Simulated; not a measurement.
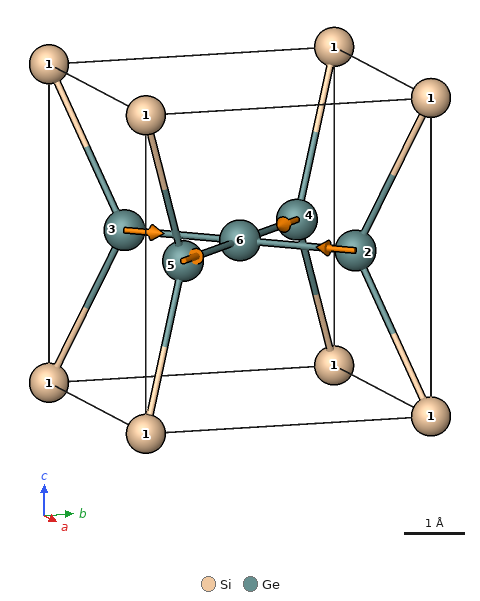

A relaxation of a crystal of SiGe$_{5}$ (a generated structure, set up in P4/mmm) (coarse preliminary run). The starting structure is drawn; orange arrows show the displacements (the part carried along by the change of the cell is left out), magnified 10 times.

A ball-and-stick model of the cell of the calculation, seen slightly off an axis.

Theory: DFT PBE, scalar-relativistic, plane waves, PAW. Settings: plane-wave cutoff 420 eV; k-point mesh 4 × 4 × 4; occupations gaussian; smearing width 0.1 eV; no spin polarisation; cell and atoms relaxed; force threshold 0.04 eV/Å; at most 70 steps.

What did the optimiser do to the structure, and how much energy did it gain?

Answer. Over 16 accepted moves (19 points after the start) the energy falls by 1901 meV per atom. Largest force component: 5.9 eV/Å at the start, 0.037 eV/Å at the end. Pressure: 44.15 GPa at the start and 0.08 GPa at the end. The line search rejected the trial step at point 15 of the run, counted from 0. The SCF was repeated twice at an unchanged geometry on a basis and grid sized afresh for the cell, which shifted the energy by 65.5 meV per atom at most. The largest moves relative to the cell, 0.075 Å, are those of Ge2, Ge3, Ge4 and Ge5. Ge2 goes along [−1 −1 0]. Si stays in place. The drawn cell changes as follows: a = b 5.029 → 6.470 Å (+28.6 %), c 5.407 → 3.616 Å (−33.1 %); the volume changes by +10.7 %. Among the contacts that change: Ge2–Ge4 1.988 → 2.664 Å, Ge2–Ge6 2.151 → 2.691 Å, Si1–Ge2 3.047 → 2.611 Å. The space group stays P4/mmm (No. 123). Cost: 2.9 min on 1 thread of Arm Neoverse V1, with other jobs on the host, peak memory 0.44 GiB.
